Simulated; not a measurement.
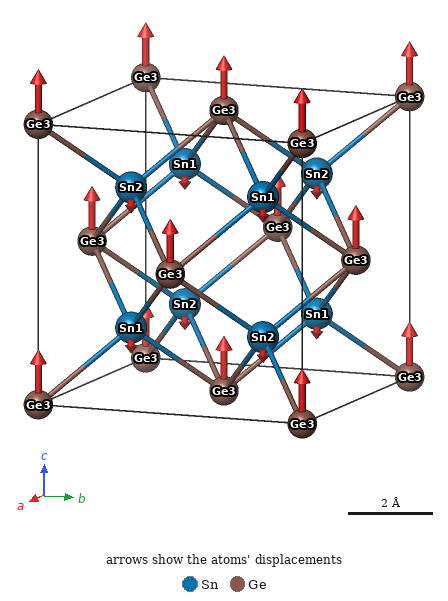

Phonons of crystalline Sn₂Ge (a generated structure), space group Fm-3m (No. 225), at the zone centre. The optical levels lie at 91 (×3), 127 (×3) cm⁻¹. One mode is drawn. The red arrows are the displacements of the atoms (eigenvector over the root of the mass), of arbitrary overall length and sign. Style: ball-and-stick. Shown: the conventional cell (4 times the calculation's cell), slightly off an axis. Lengths and directions refer to the drawn axes.

These are results of an electronic-structure code, DFT LDA, scalar-relativistic, plane waves, PAW, not measurements. (plane-wave cutoff 420 eV; k-point mesh 12 × 12 × 12; occupations fermi dirac; smearing width 0.15 eV; no spin polarisation)

The frequencies depend somewhat on the k-mesh and the smearing.

### Which of these frequencies is the drawn mode's?

The level at 127 cm⁻¹. This is the T₁u mode (triply degenerate; one member of the set is drawn), the highest optical level, infrared-active by symmetry. The Ge sublattice moves against the Sn sublattice, along c; the kinetic energy is shared as Ge 77 %, Sn 23 %. In this calculation the crystal has no gap, so free carriers would screen its infrared response.

Time and hardware: the LDA phonon run behind this took 2.1 min (wall time) on one thread of Arm Neoverse V1, with a peak memory of 1.4 GiB. Command: `dft run input.yaml --threads 1 --pin off --max-ram 3072MiB --backend cpu --events-out ev --progress --plain --runs-dir out`. The host was shared with other jobs. The program was a development build.
